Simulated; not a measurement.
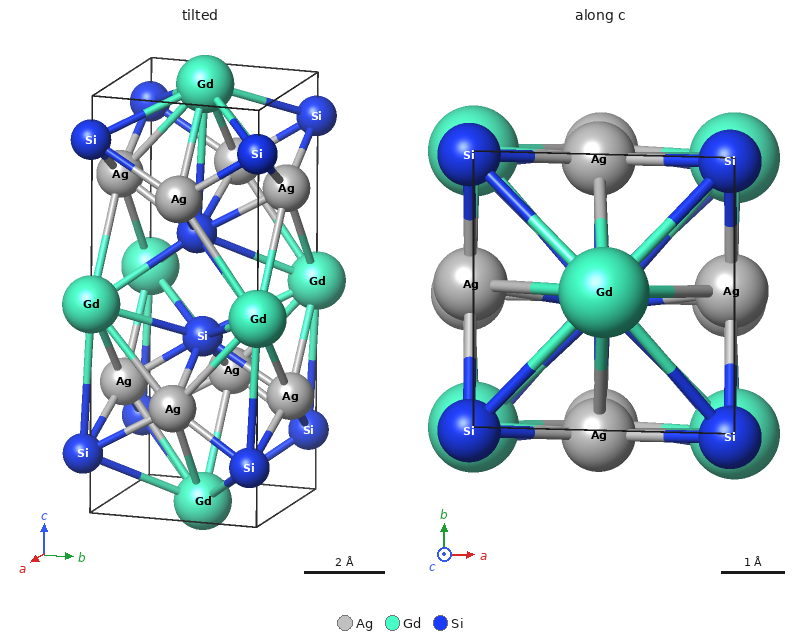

A ball-and-stick rendering, viewed slightly off an axis and along the c axis. Atoms at the boundary of the drawn cell (a repeat of the simulation cell) (the box) are drawn once for each face, edge or corner they touch.

GdSi2Ag2, a = 4.18 Å, b = 4.42 Å, c = 10.75 Å, α = 90.06°, β = 90.91°, γ = 91.50°.

Theory: DFT, PAW plane waves, PBE. Numerical settings: plane waves to 420 eV, k-points about 0.32 Å⁻¹ apart, Fermi-Dirac smearing of 0.1 eV, collinear spins. The state is ferromagnetic, in a cell of 5 atoms.

What is the electronic character?

No gap: in this calculation bands cross the Fermi level.

Which way would the volume go on relaxing?

The computed pressure is -1.1 GPa (stretched: it would shrink). The stress isn't hydrostatic: its largest component is 4.3 GPa in size.

Note that this is a known structure type with the cell strained and the atoms shaken on purpose, and that it hasn't been relaxed. An electronic-structure calculation with the program was run on it.

At this level of theory the cell isn't at rest (force components up to 2.1 eV/Å), so its distances can differ from those at equilibrium, the more so the softer the solid, and its magnetic state may change on relaxation.

Cost: the run behind this (5 atoms in its input) took 37 s (wall time) on one thread (processor not recorded). Command: `dft run input.yaml --threads 1 --pin off --max-ram 2560MiB --backend cpu --events-out ev --progress --plain --runs-dir out`. The program was a development build.
